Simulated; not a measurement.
System: Ir.

How it was computed, with an electronic-structure code: a formula put on the sites of a structure type, uncorrected energy per atom over the elements' standard states (H N O F Cl as gases), plane-wave PAW DFT, cell and atoms relaxed at 0 K and 0 GPa, spin start parallel or as listed, metals to 4 meV/atom. Level: PBE, no spin polarisation.

wave cutoff 420 eV.

The names give the starting types; a cell can relax into another structure.

What does the calculation give for the energy above the element's standard state of each starting structure type? The cases: graphite type; Ba type; simple hexagonal; beta-tungsten (A15).

The same space group, volume and energy are reached by simple hexagonal and Ba type (No. 191). The lowest is beta-tungsten (A15), at 0.525 eV/atom; the next, Ba type, is 0.044 eV/atom higher. In rising order: beta-tungsten (A15) (0.525), Ba type (0.569), simple hexagonal (0.569), graphite type (1.484), in eV/atom. The volume per atom, in Å³, is 19.32 for graphite type, 15.88 for Ba type, 15.88 for simple hexagonal and 15.11 for beta-tungsten (A15). The final space group number is 194 for graphite type, 191 for Ba type, 191 for simple hexagonal and 223 for beta-tungsten (A15).

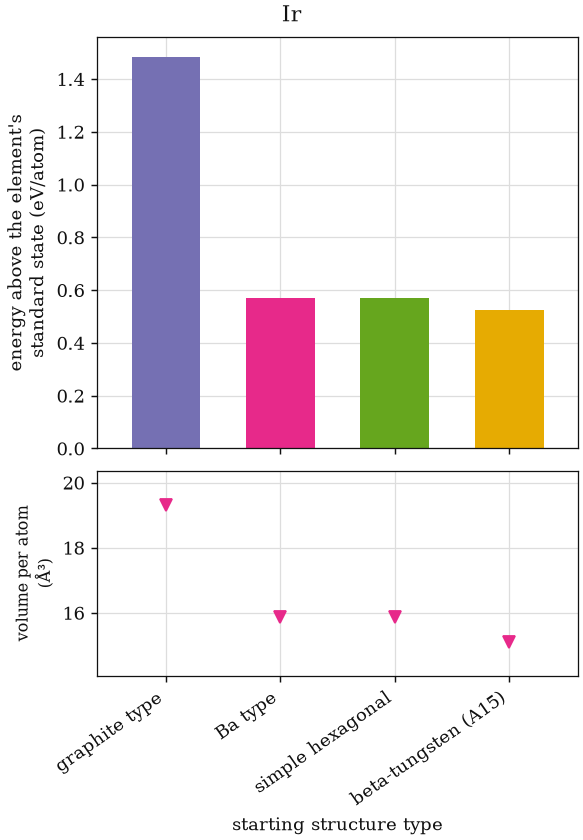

Run times: 4 timed runs behind this (PBE cell relaxation) took 1.7 to 3.8 min of wall time each, on one thread (processor not recorded). The program was a development build.
